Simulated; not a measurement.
System: As, space group Fm-3m (No. 225).

The given structure:
```
As
1.0
     0.00000    2.12185    2.12185
     2.12185    0.00000    2.12185
     2.12185    2.12185    0.00000
As
1
Direct
  0.00000 0.00000 0.00000
```

One of the inputs:
```
crystal:
  lattice:
    - [0.0, 2.0931686345, 2.0931686345]
    - [2.0931686345, 0.0, 2.0931686345]
    - [2.0931686345, 2.0931686345, 0.0]
  atoms:
    - { symbol: As, position: [0.0, 0.0, 0.0] }
hamiltonian:
  xc: r2scan
  pseudopotentials:
    kind: paw
    paw:
      As: "pseudopotentials/As.paw"
basis:
  ecutwfc: 500
  fft_grid_basis: typed
kpoints:
  mp_grid: { grid: [14, 14, 14], shift: [0, 0, 0] }
magnetization:
  spin_polarized: false
scf:
  occupations: { method: fermi_dirac, width: 0.1 }
  lower_state_search: "off"
output:
  stress: true
```

Run as:
```bash
dft run input.yaml --threads 1 --pin off --max-ram 3584MiB --backend cpu --events-out ev --progress --plain --runs-dir out
```

Method: plane-wave DFT, scalar-relativistic PAW made under PBE with cores redone for the functional, no dispersion; the given relaxed cell is scaled uniformly, energy at zero smearing counts from the unscaled cell, pressure at the given Fermi-Dirac smearing is positive in compression. Level: r2SCAN, no spin polarisation.

- wave cutoff: 500 eV
- smearing width: 0.1 eV
- k mesh: 14×14×14

V(given) is 19.11 Å³/atom.

Describe the result: the energy change per atom and pressure against V/V(given). The V/V(given) takes the values 0.88, 0.92, 0.96, 1.00, 1.04, 1.08, 1.12.

A third-order Birch–Murnaghan fit gives V0 = 19.06 Å³/atom, B0 = 82.9 GPa and B′ = 4.5. The energy change per atom is 86.20 meV at V/V(given) 0.88 and 60.12 meV at 1.12; the lowest computed point is at V/V(given) 1.00 (0.00 meV), and no other minimum shows. The pressure falls from 13.79 GPa at V/V(given) 0.88 to −7.30 GPa at 1.12, and changes sign near 1.00.

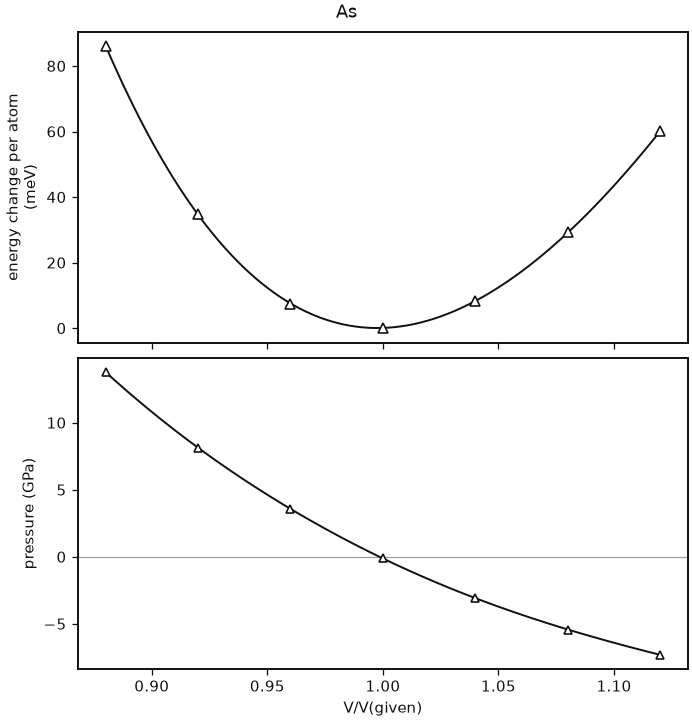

Time and hardware: 7 timed runs behind this (r2SCAN equation of state) took 4 to 6.2 s of wall time each (median 5.5 s), on one thread of Intel Xeon Platinum 8259CL (Skylake/Cascade Lake). The hosts were shared, so the times are rough. The program was a development build.
